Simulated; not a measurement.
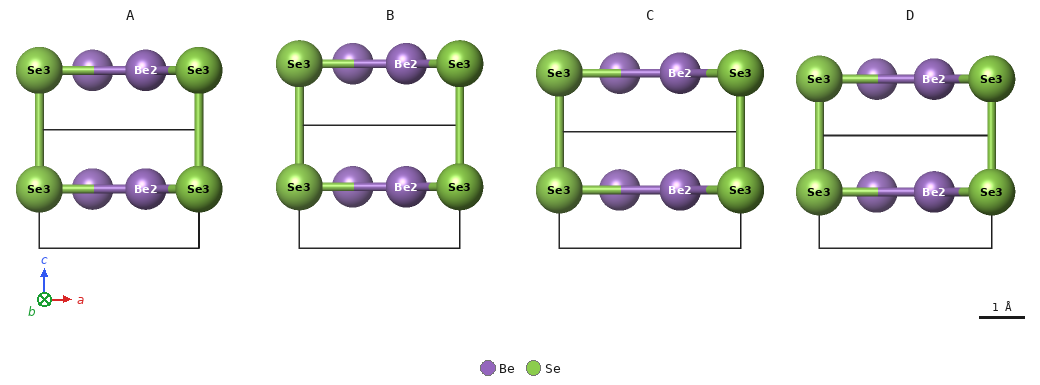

4 geometries from one relaxation of crystalline Be2Se (a generated structure, set up in P6/mmm) (coarse preliminary run), in shuffled order. Style: ball-and-stick. Shown: the cell of the calculation, repeated 1 × 1 × 2 with one cell outlined, along the b axis.

The calculation used an electronic-structure code, DFT PBE, scalar-relativistic, plane waves, PAW. Settings: plane-wave cutoff 420 eV; k-point mesh 6 × 6 × 6; occupations gaussian; smearing width 0.1 eV; no spin polarisation; cell and atoms relaxed; force threshold 0.04 eV/Å; at most 70 steps.

### Order the frames from highest to lowest energy.

C, D, A, B. They are steps 0, 1, 4, 8, at +219 meV per atom, +96.3 meV per atom, +12.3 meV per atom relative to the last. The energy falls by 219 meV per atom in 7 accepted moves (8 points after the start). All forces vanish by symmetry, so only the cell relaxes. Pressure: −10.41 GPa at the start and 0.09 GPa at the end. At 1 point the geometry stayed and the basis and grid were re-selected for the new cell (energy shift of 0.2 meV per atom at most each time). The atoms keep their places relative to the cell (all moves are under 0.005 Å). Cell: a = b 4.734 → 4.191 Å (−11.5 %), c 2.641 → 2.784 Å (+5.4 %). Volume −17.4 %. Near-neighbour distances that change, for instance: Be–Se 2.733 → 2.420 Å, Se–Se 2.641 → 2.784 Å. The space group stays P6/mmm (No. 191). Cost: 9.2 s on 1 thread of AMD EPYC 7R43 64-Core Processor (Zen 3), on a shared host, peak memory 0.38 GiB.

Limits of the set-up: the k-point mesh may be coarse for a cell with partly filled bands.
